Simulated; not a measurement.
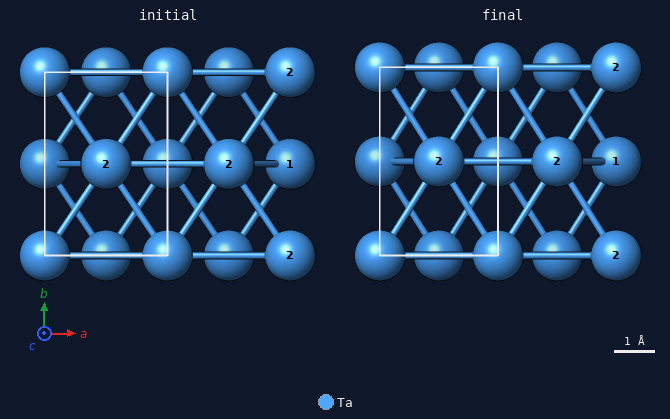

The structure of a crystal of Ta (built on the alpha-gallium_64 type) (coarse preliminary run) before (left) and after (right) a relaxation, at one scale.

A ball-and-stick model of the conventional cell (4 times the calculation's cell), repeated 2 × 1 × 1 with one cell outlined, seen along the c axis. Lengths and directions refer to the drawn axes.

Case: alpha-gallium type (Cmce, No. 64).

Computed with DFT PBEsol, scalar-relativistic, plane waves, PAW.

Input file:
```yaml
crystal:
  lattice:
    - [0.0, 2.3466304297, 4.9915287756]
    - [1.5707298968, 0.0, 4.9915287756]
    - [1.5707298968, 2.3466304297, 0.0]
  atoms:
    - { symbol: Ta, position: [0.1353615392, 0.1353615392, 0.8646384608] }
    - { symbol: Ta, position: [0.8646384608, 0.8646384608, 0.1353615392] }
basis:
  ecutwfc: 420
kpoints:
  mp_grid: { grid: [6, 6, 6] }
hamiltonian:
  xc: pbesol
scf:
  occupations: { method: gaussian, width: 0.1 }
  lower_state_search: "off"
output:
  forces: true
  stress: true
  eigenvalues: true
relax:
  adjacent_minimum: "off"
  f_tol: 0.04
  max_steps: 70
  cell: { stress_tol: 0.4 }
```

Question: What changed between the two?

Answer: The energy falls by 15.4 meV per cell of the calculation in 4 accepted moves (5 points after the start). Largest force component: 0.13 eV/Å at the start, 0.017 eV/Å at the end. The pressure goes from 0.47 to −0.09 GPa. The SCF was repeated once at an unchanged geometry on a basis and grid sized afresh for the cell, which shifted the energy by 0.2 meV per cell of the calculation at most. The largest moves relative to the cell, 0.012 Å, are those of Ta1 and Ta2. Ta2 goes along +c. Cell: a 3.141 → 3.026 Å (−3.7 %), b 4.693 → 4.815 Å (+2.6 %), c 9.983 → 10.137 Å (+1.5 %). Volume +0.3 %. Near-neighbour distances that change, for instance: Ta1–Ta1 3.141 → 3.026 Å, Ta1–Ta2 3.278 → 3.363 Å, Ta1–Ta1 (another image) 2.824 → 2.843 Å, Ta1–Ta2 (another image) 2.776 → 2.794 Å. The space group stays Fmmm (No. 69). The run took roughly 11 core-seconds on a shared host.

Limits of the set-up: the k-point mesh may be coarse for a cell with partly filled bands.
